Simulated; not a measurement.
# Na2H6Pt: what the fields show

```
CELL_PARAMETERS angstrom
9.10516 0.00000 -0.12203
0.00000 2.98604 0.00000
-0.29489 0.00000 7.80893
ATOMIC_POSITIONS crystal
Na 0.27925 0.00000 0.24052
Na 0.77925 0.50000 0.24052
Na 0.22075 0.50000 0.75948
Na 0.72075 0.00000 0.75948
H 0.47516 0.50000 0.20924
H 0.97516 0.00000 0.20924
H 0.02484 0.00000 0.79076
H 0.52484 0.50000 0.79076
H 0.24914 0.00000 0.50866
H 0.74914 0.50000 0.50866
H 0.25086 0.50000 0.49134
H 0.75086 0.00000 0.49134
H 0.39005 0.00000 0.96413
H 0.89005 0.50000 0.96413
H 0.10995 0.50000 0.03587
H 0.60995 0.00000 0.03587
Pt 0.00000 0.00000 0.00000
Pt 0.50000 0.50000 0.00000
```

Space group C2/m; started from the MgV2O6_12 prototype, which need not be the ambient phase.

The calculation used an electronic-structure code, DFT PBE, scalar-relativistic, plane waves, PAW.

Core electrons are frozen (PAW), and the valence fields are smoothed inside the atomic spheres.

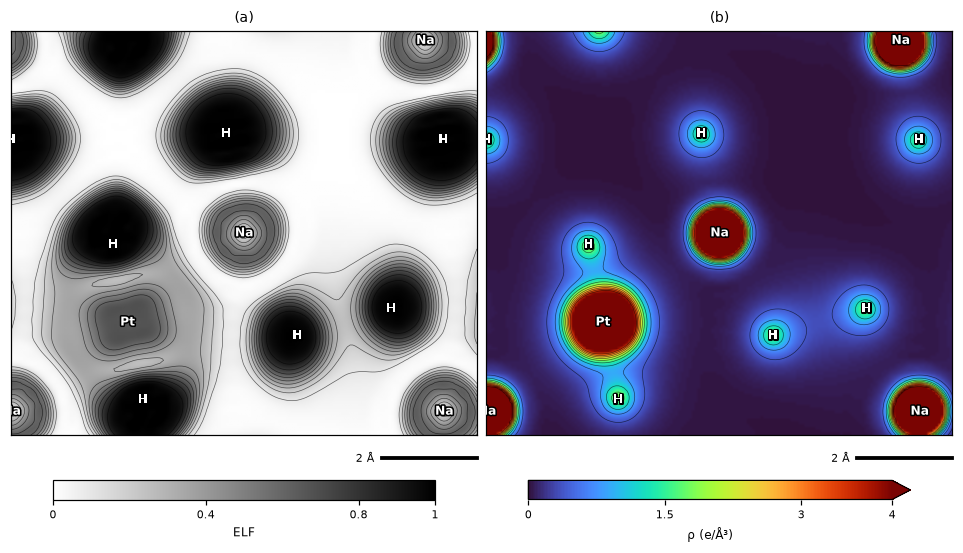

Figure 1. (a) electron localisation function; (b) valence electron density on the (010) plane of the conventional cell.

What do the fields say about this system?

Answer. Atoms in the plane: Na, H and Pt. Pt–H (1.66 Å): ρ at the midpoint is about 1.7 e/Å³; the ELF climbs to about 1 towards the hydrogen. Na–H (2.13 Å): ρ is about 0.11 e/Å³ halfway; the ELF climbs to about 1 towards the hydrogen. Na–H (2.43 Å): the density is about 0.07 e/Å³ at the midpoint; the ELF climbs to about 1 towards the hydrogen. Between the atoms the lowest density in this plane is 0.002 e/Å³. The features right at Na and Pt lie inside the PAW spheres, where the map follows smoothed inner orbitals and isn't to be read closely.

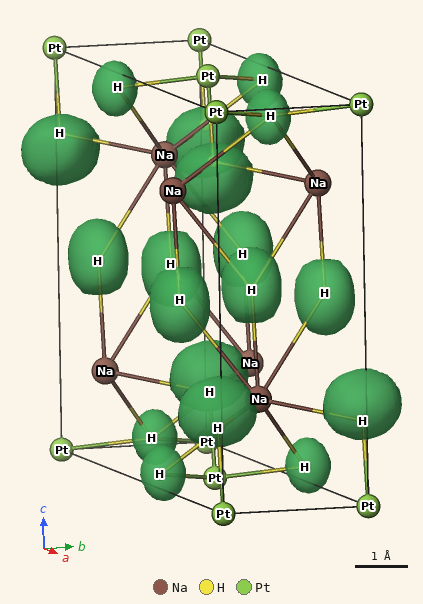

Figure 2. Isosurface of the ELF at 0.9 (green), seen slightly off an axis. Core shells and regions of very low density are left out. Sticks mark near contacts.

Identify the bonds, lone pairs and shells in this picture.

Answer. The surface consists of twelve regions around hydrogen nuclei, counted in one cell of 18 atoms. Any copies at cell faces, edges or corners count once.

Does the calculation give a band gap?

Answer. It has no gap at the Fermi level at this level of theory.

The PBE cell relaxation behind this (9 atoms in its input) took 9.1 min on one thread of Arm Neoverse V1, with a peak memory of 0.99 GiB. Launch command: `dft run input.yaml --threads 1 --pin off --max-ram 2560MiB --backend cpu --events-out ev --progress --plain --runs-dir out`. The host was shared, and the program was a development build.
